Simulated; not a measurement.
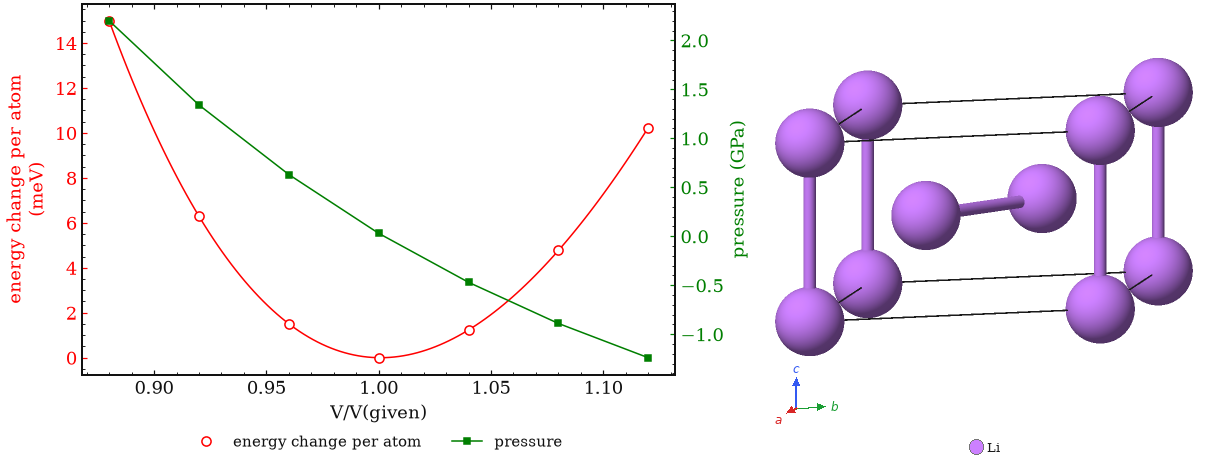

Figure. Energy change per atom and pressure against V/V(given) for Li, space group P6/mmm (No. 191). The conventional cell is drawn beside the plot.

V(given) is 20.03 Å³/atom.

A third-order Birch–Murnaghan fit gives V0 = 20.04 Å³/atom, B0 = 13.6 GPa and B′ = 3.4. The energy change per atom is 14.99 meV at V/V(given) 0.88 and 10.23 meV at 1.12; the lowest computed point is at V/V(given) 1.00 (0.00 meV), and no other minimum shows. The pressure falls from 2.20 GPa at V/V(given) 0.88 to −1.24 GPa at 1.12, and changes sign near 1.00.

How it was computed, with an electronic-structure code: plane-wave DFT, scalar-relativistic PAW made under PBE with cores redone for the functional, no dispersion; the given relaxed cell is scaled uniformly, energy at zero smearing counts from the unscaled cell, pressure at the given Fermi-Dirac smearing is positive in compression. Level: BLYP, no spin polarisation.

- wave cutoff: 420 eV
- smearing width: 0.1 eV
- k mesh: 8×8×12

Cell as given: a = 4.913 Å, b = 4.913 Å, c = 2.875 Å, α = 90.00°, β = 90.00°, γ = 120.00°; 3 atoms.

One of the inputs:
```
crystal:
  lattice:
    - [4.8462639131, 0.0, 0.0]
    - [-2.4231319565, 4.1969876622, 0.0]
    - [0.0, 0.0, 2.8357261968]
  atoms:
    - { symbol: Li, position: [0.0, 0.0, 0.0] }
    - { symbol: Li, position: [0.3333333333, 0.6666666667, 0.5] }
    - { symbol: Li, position: [0.6666666667, 0.3333333333, 0.5] }
hamiltonian:
  xc: blyp
  pseudopotentials:
    kind: paw
    paw:
      Li: "pseudopotentials/Li.paw"
basis:
  ecutwfc: 420
  fft_grid_basis: typed
kpoints:
  mp_grid: { grid: [8, 8, 12], shift: [0, 0, 0] }
magnetization:
  spin_polarized: false
scf:
  occupations: { method: fermi_dirac, width: 0.1 }
  lower_state_search: "off"
output:
  stress: true
```

Run times: 7 timed runs behind this (BLYP equation of state; inputs of 3 atoms) took 0.98 to 1.3 s of wall time each (median 1 s), on 2 threads of Arm Neoverse V2. The hosts were shared, so the times are rough. The program was a development build.
